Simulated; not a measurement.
# Ni: geometry relaxation (part 1 of 2)

Ni (slab, 5 atoms in the cell), computed with DFT, PBE, all-electron LAPW, scalar-relativistic, spin-polarised.

It belongs to a series of runs on one base structure; here: atoms relaxed, LAPW. Figures and captions count atoms from 1; the log counts them from 0 in places.

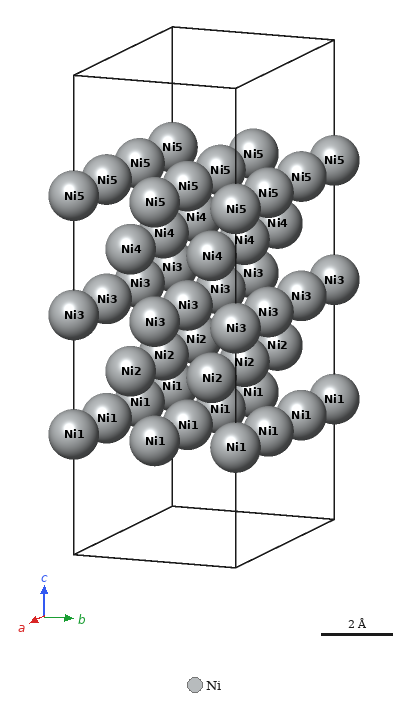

Figure 1. The starting structure (spheres-only view of the 3 × 2 repeat of the cell, with the vacuum cut short, seen slightly off an axis; atoms are numbered from 1 in the order of the input).

### Key numbers

| quantity | value |
| --- | --- |
| outcome | converged |
| electrons in bands | 90 |
| free energy | −206912.6966 eV |
| Fermi energy | 4.005 eV |
| net moment of the cell | 3.38 μB |
| integrated absolute moment | 3.83 μB |
| final volume | 142.79 Å³ |
| largest force (length of the vector) at the end | 0.001 eV/Å |
| hardware | 3 threads of Intel Xeon @ 2.90GHz (Ice Lake), 12 GiB of memory available, shared host |
| wall time | 5.5 min (CPU time 16 min) |
| peak memory | 1.5 GiB |

### Input file
```yaml
crystal:
  lattice:
    - [2.4893881601, 0.0, 0.0]
    - [0.0, 2.4893881601, 0.0]
    - [0.0, 0.0, 23.0411]
  atoms:
    - { symbol: Ni, position: [0.0, 0.0, 0.3493680821], spin: 1.0 }
    - { symbol: Ni, position: [0.5, 0.5, 0.4230121684], spin: 1.0 }
    - { symbol: Ni, position: [0.0, 0.0, 0.4999999577], spin: 1.0 }
    - { symbol: Ni, position: [0.5, 0.5, 0.576987831], spin: 1.0 }
    - { symbol: Ni, position: [0.0, 0.0, 0.6506319608], spin: 1.0 }
magnetization:
  spin_polarized: true
kpoints:
  mp_grid: { grid: [16, 16, 1] }
scf:
  occupations: { method: fermi_dirac, width: 0.1 }
hamiltonian:
  xc: pbe
  pseudopotentials: { kind: all_electron, lapw: { basis_error: 0.001 } }
output:
  forces: true
  stress: true
  eigenvalues: true
relax:
  f_tol: 0.01
  max_steps: 12
efield:
  axis: 3
  amplitude: 0
  dipole_correction: true
```

Launch command:
```bash
dft run input.yaml --threads 3 --pin off --max-ram 9216MiB --backend cpu --events-out ev --progress --plain --runs-dir out
```

### Log
```
The last accepted step is kept in [file] (removed where the run ends without a failure and the disk answers)
LAPW: plane waves up to 9.549 Å⁻¹, error target 1.0e-3 eV per atom; small_component_spin mean_spin; Ni in spheres of 1.186 Å, 18 of its electrons in bands, Dirac shells [] (how accurate: hamiltonian.pseudopotentials.lapw.basis_error, Limitations)
Engine: dft, x86_64-unknown-linux-gnu
Pseudopotentials: kind: all_electron
Pseudopotential: Ni, LAPW, valence charge 18, lapw/all_electron/scalar/gaussian/Ni, Koelling and Harmon's equation, gaussian nucleus
Functional definition: PBE
  parameter kappa = 0.804
  parameter beta = 0.06672455060314922
  exchange = pbe_x(kappa = kappa, mu = beta*pi^2/3)
  correlation = pbe_c(beta = beta)
Crystal: 5 atoms, lattice volume = 142.787 Å³
Basis set: ecut = 347.3826182375259 eV, 2131 PW (Γ), exchange–correlation at level 2
Bands: 57, of which v1, the nominal top of the filled ones, is band 45 counted from 1 (44 counted from 0)
Symmetry: 8 space group operations
k-points: 45 of 256
Non-local potential: Ni, projectors of the file, none
Initial density: superposition of atomic densities (neutral atoms: chi_scale 0, normalization atom)
Starting moments: Σ|m| = 5 μB on 5 of 5 sites
Initial wavefunctions: plane waves of lowest kinetic energy (no species holds an atomic orbital)
Functional: x = pbe(κ = 0.804, μ = 0.2195149727645171), c = pbe(β = 0.06672455060314922)
iter 1 solved again at ethr=1.10e-2 eV; its pass at ethr=1.00e-1 eV (dr2=9.92e0 eV) is discarded
SCF iter   1: F=—  HF=-206913.698162 eV  |F-HF|=—  |Δ(HF+E_count)|=         —  Δρ=1.62e-2 (↑9.69e-3 ↓1.62e-2)  dr2=9.96e0  dr2_m=9.23e-2  M=3.716 μB ∫|m|=3.970 μB  β_m=1.00  ethr=1.10e-2  p=0.000 e·Å  D=1.82e-14 V/Å  ΔV_dip=-0.00 eV  dr2_dipole=9.70e-12  V_vac-E_F(+/−)=8.75/8.75 eV  ⟨swp⟩=2.0  Hψ=33735  notcnv=0
Mixer restart at iter 1: flushing history
efield: sawtooth ramp at fractional position 0.9500 (placed from the atoms, in the widest stretch of the axis that holds none; the zero of the levels goes with the place), width 0.1000; the density the first Hamiltonian is built on has a dipole p = 0.000 e·Å; the dipole correction subtracts the counter field D = 4.49e-12 V/Å, which shifts the + side's vacuum level by -0.00 eV against the − side's; the planar-averaged density in the ramp window peaks in size at 8.3e-7 e/Å³
preconditioner: auto → LDOS  [metal: Δε(μ)=0.001 eV  Ē_g=8.362 eV  σ=0.100 eV  W_gap=0.00  n_scr=22 (ndim 8)  ℏωp=22.0 eV  f_vac=0.560  D(μ)=9.95/eV (n_scr^D=102)]
spin=Collinear: LDOS preconditioning applied to the charge; magnetization (m = ρ↑ − ρ↓) channel mixes plain (no charge-response kernel on spin).
SCF iter   2: F=—  HF=-206913.039292 eV  |F-HF|=—  |Δ(HF+E_count)|=   6.59e-1  Δρ=7.87e-3 (↑5.93e-3 ↓7.87e-3)  dr2=4.55e0  dr2_m=4.53e-3  M=3.455 μB ∫|m|=3.842 μB  β_m=0.40  ethr=1.10e-2  p=-0.000 e·Å  D=-1.58e-7 V/Å  ΔV_dip=0.00 eV  dr2_dipole=5.74e-12  V_vac-E_F(+/−)=7.49/7.49 eV  ⟨swp⟩=2.2  Hψ=15408  notcnv=0  defer=2
density mixer auto → msr1: a metal under ldos (density of states about μ 3.52 of a free-electron gas's, 22 screened modes)
SCF iter   3: F=—  HF=-206912.625401 eV  |F-HF|=—  |Δ(HF+E_count)|=   4.14e-1  Δρ=5.48e-3 (↑5.48e-3 ↓3.34e-3)  dr2=5.19e-1  dr2_m=1.43e-2  M=3.215 μB ∫|m|=3.712 μB  β_m=0.66  ethr=5.05e-3  p=0.000 e·Å  D=1.77e-7 V/Å  ΔV_dip=-0.00 eV  dr2_dipole=2.28e-11  V_vac-E_F(+/−)=5.75/5.75 eV  ⟨swp⟩=2.7  Hψ=15536  notcnv=0
SCF iter   4: F=—  HF=-206912.689043 eV  |F-HF|=—  |Δ(HF+E_count)|=         —  Δρ=2.05e-3 (↑2.05e-3 ↓1.01e-3)  dr2=7.24e-2  dr2_m=1.34e-3  M=3.313 μB ∫|m|=3.738 μB  β_m=0.62  ethr=5.77e-4  p=-0.000 e·Å  D=-2.15e-6 V/Å  ΔV_dip=0.00 eV  dr2_dipole=4.29e-10  V_vac-E_F(+/−)=5.19/5.19 eV  ⟨swp⟩=2.5  Hψ=15458  notcnv=0  defer=2
the basis was enlarged: its passes take 2.1 MiB over the memory plan, 3 of 3 planned eigensolver slots
SCF iter   5: F=—  HF=-206912.696742 eV  |F-HF|=—  |Δ(HF+E_count)|=         —  Δρ=1.71e-3 (↑1.71e-3 ↓6.58e-4)  dr2=4.65e-2  dr2_m=1.56e-3  M=3.381 μB ∫|m|=3.798 μB  β_m=0.62  ethr=8.04e-5  p=-0.000 e·Å  D=-6.76e-7 V/Å  ΔV_dip=0.00 eV  dr2_dipole=4.61e-10  V_vac-E_F(+/−)=5.01/5.01 eV  ⟨swp⟩=2.0  Hψ=14577  notcnv=0
SCF iter   6: F=—  HF=-206912.694062 eV  |F-HF|=—  |Δ(HF+E_count)|=   2.68e-3  Δρ=1.02e-3 (↑1.02e-3 ↓7.85e-4)  dr2=5.89e-3  dr2_m=7.31e-4  M=3.393 μB ∫|m|=3.808 μB  β_m=0.72  ethr=5.16e-5  p=-0.000 e·Å  D=-2.83e-7 V/Å  ΔV_dip=0.00 eV  dr2_dipole=1.03e-11  V_vac-E_F(+/−)=4.84/4.84 eV  ⟨swp⟩=2.3  Hψ=14630  notcnv=0
SCF iter   7: F=—  HF=-206912.695707 eV  |F-HF|=—  |Δ(HF+E_count)|=   1.64e-3  Δρ=5.50e-4 (↑5.50e-4 ↓3.27e-4)  dr2=3.56e-3  dr2_m=6.21e-5  M=3.376 μB ∫|m|=3.815 μB  β_m=0.73  ethr=6.55e-6  p=-0.000 e·Å  D=-3.53e-7 V/Å  ΔV_dip=0.00 eV  dr2_dipole=1.18e-10  V_vac-E_F(+/−)=4.86/4.86 eV  ⟨swp⟩=2.0  Hψ=14508  notcnv=0
SCF iter   8: F=—  HF=-206912.696299 eV  |F-HF|=—  |Δ(HF+E_count)|=   5.91e-4  Δρ=2.88e-4 (↑2.68e-4 ↓2.88e-4)  dr2=1.76e-3  dr2_m=9.79e-6  M=3.378 μB ∫|m|=3.827 μB  β_m=0.86  ethr=3.95e-6  p=0.000 e·Å  D=1.59e-7 V/Å  ΔV_dip=-0.00 eV  dr2_dipole=2.01e-10  V_vac-E_F(+/−)=4.88/4.88 eV  ⟨swp⟩=2.0  Hψ=14513  notcnv=0
SCF iter   9: F=—  HF=-206912.696482 eV  |F-HF|=—  |Δ(HF+E_count)|=   1.83e-4  Δρ=2.69e-4 (↑1.35e-4 ↓2.69e-4)  dr2=1.14e-3  dr2_m=1.29e-5  M=3.380 μB ∫|m|=3.831 μB  β_m=0.88  ethr=1.96e-6  p=-0.000 e·Å  D=-2.27e-7 V/Å  ΔV_dip=0.00 eV  dr2_dipole=5.61e-10  V_vac-E_F(+/−)=4.89/4.89 eV  ⟨swp⟩=2.0  Hψ=14510  notcnv=0
SCF iter  10: F=—  HF=-206912.696601 eV  |F-HF|=—  |Δ(HF+E_count)|=   1.19e-4  Δρ=1.54e-4 (↑8.84e-5 ↓1.54e-4)  dr2=5.56e-4  dr2_m=4.22e-6  M=3.382 μB ∫|m|=3.835 μB  β_m=0.91  ethr=1.27e-6  p=0.000 e·Å  D=5.51e-7 V/Å  ΔV_dip=-0.00 eV  dr2_dipole=4.05e-9  V_vac-E_F(+/−)=4.91/4.91 eV  ⟨swp⟩=2.0  Hψ=14513  notcnv=0
SCF iter  11: F=—  HF=-206912.696635 eV  |F-HF|=—  |Δ(HF+E_count)|=   3.39e-5  Δρ=7.13e-5 (↑6.64e-5 ↓7.13e-5)  dr2=1.77e-4  dr2_m=7.00e-7  M=3.381 μB ∫|m|=3.834 μB  β_m=0.80  ethr=6.18e-7  p=-0.000 e·Å  D=-8.72e-7 V/Å  ΔV_dip=0.00 eV  dr2_dipole=1.46e-8  V_vac-E_F(+/−)=4.90/4.90 eV  ⟨swp⟩=2.0  Hψ=14511  notcnv=0
SCF iter  12: F=—  HF=-206912.696623 eV  |F-HF|=—  |Δ(HF+E_count)|=   1.21e-5  Δρ=3.41e-5 (↑2.16e-5 ↓3.41e-5)  dr2=6.02e-5  dr2_m=3.13e-7  M=3.381 μB ∫|m|=3.834 μB  β_m=0.67  ethr=1.97e-7  p=0.000 e·Å  D=5.16e-7 V/Å  ΔV_dip=-0.00 eV  dr2_dipole=5.35e-9  V_vac-E_F(+/−)=4.90/4.90 eV  ⟨swp⟩=2.4  Hψ=14593  notcnv=0
iter 13 solved again at ethr=1.69e-9 eV; its pass at ethr=6.68e-8 eV (dr2=1.53e-6 eV) is discarded
SCF iter  13: F=—  HF=-206912.696613 eV  |F-HF|=—  |Δ(HF+E_count)|=   9.53e-6  Δρ=1.63e-5 (↑1.63e-5 ↓1.20e-5)  dr2=1.53e-6  dr2_m=1.27e-7  M=3.381 μB ∫|m|=3.833 μB  β_m=0.84  ethr=1.69e-9  p=-0.000 e·Å  D=-7.41e-8 V/Å  ΔV_dip=0.00 eV  dr2_dipole=9.79e-11  V_vac-E_F(+/−)=4.90/4.90 eV  ⟨swp⟩=2.0  Hψ=25014  notcnv=0
SCF iter  14: F=—  HF=-206912.696615 eV  |F-HF|=—  |Δ(HF+E_count)|=   1.54e-6  Δρ=7.99e-6 (↑6.64e-6 ↓7.99e-6)  dr2=1.84e-6  dr2_m=3.59e-9  M=3.381 μB ∫|m|=3.832 μB  β_m=0.76  ethr=1.69e-9  p=0.000 e·Å  D=3.43e-7 V/Å  ΔV_dip=-0.00 eV  dr2_dipole=1.74e-9  V_vac-E_F(+/−)=4.90/4.90 eV  ⟨swp⟩=2.7  Hψ=14760  notcnv=0
SCF iter  15: F=—  HF=-206912.696615 eV  |F-HF|=—  |Δ(HF+E_count)|=   6.56e-8  Δρ=5.05e-6 (↑4.31e-6 ↓5.05e-6)  dr2=9.51e-7  dr2_m=1.28e-9  M=3.381 μB ∫|m|=3.832 μB  β_m=0.65  ethr=1.69e-9  p=-0.000 e·Å  D=-3.72e-7 V/Å  ΔV_dip=0.00 eV  dr2_dipole=2.41e-9  V_vac-E_F(+/−)=4.90/4.90 eV  ⟨swp⟩=2.3  Hψ=14557  notcnv=0
SCF iter  16: F=—  HF=-206912.696615 eV  |F-HF|=—  |Δ(HF+E_count)|=   3.02e-8  Δρ=3.95e-6 (↑3.26e-6 ↓3.95e-6)  dr2=4.19e-7  dr2_m=1.57e-9  M=3.381 μB ∫|m|=3.832 μB  β_m=0.71  ethr=1.06e-9  p=0.000 e·Å  D=5.09e-7 V/Å  ΔV_dip=-0.00 eV  dr2_dipole=4.36e-9  V_vac-E_F(+/−)=4.90/4.90 eV  ⟨swp⟩=2.0  Hψ=14509  notcnv=0
SCF iter  17: F=—  HF=-206912.696615 eV  |F-HF|=—  |Δ(HF+E_count)|=   2.71e-8  Δρ=2.79e-6 (↑2.67e-6 ↓2.79e-6)  dr2=1.97e-7  dr2_m=4.80e-10  M=3.381 μB ∫|m|=3.832 μB  β_m=0.80  ethr=4.66e-10  p=-0.000 e·Å  D=-5.57e-7 V/Å  ΔV_dip=0.00 eV  dr2_dipole=5.37e-9  V_vac-E_F(+/−)=4.90/4.90 eV  ⟨swp⟩=2.0  Hψ=14510  notcnv=0
SCF iter  18: F=-206912.696613 eV  HF=-206912.696615 eV  |F-HF|=1.32e-6  |Δ(HF+E_count)|=   8.45e-8  Δρ=7.50e-6 (↑2.44e-6 ↓7.50e-6)  dr2=7.42e-7  dr2_m=9.04e-9  M=3.381 μB ∫|m|=3.832 μB  ethr=2.19e-10  p=0.000 e·Å  D=1.04e-6 V/Å  ΔV_dip=-0.00 eV  dr2_dipole=9.97e-11  V_vac-E_F(+/−)=4.90/4.90 eV  ⟨swp⟩=2.0  Hψ=14509  notcnv=0
SCF 1 converged in 18 iterations: F = -206912.696613 eV  dr2 = 7.42e-7
relax step   1: F+E_penalty+E_count = -206912.69661345 eV  Δ(F+E_penalty+E_count) = +0.000e0 eV  max|allowed force component| = 1.166e-3 eV/Å  Δτ_max = 0.0000 Å  (18 SCF iters, dr2 threshold 2.50e-6 eV, accepted)
Initial density: handed on by an earlier stage of this run
Starting moments: Σ|m| = 5 μB on 5 of 5 sites; this step starts from the density that it was given
Initial wavefunctions: those handed on with the density
iter 1 solved again at ethr=8.39e-11 eV; its pass at ethr=1.00e-1 eV (dr2=7.55e-8 eV) is discarded
```
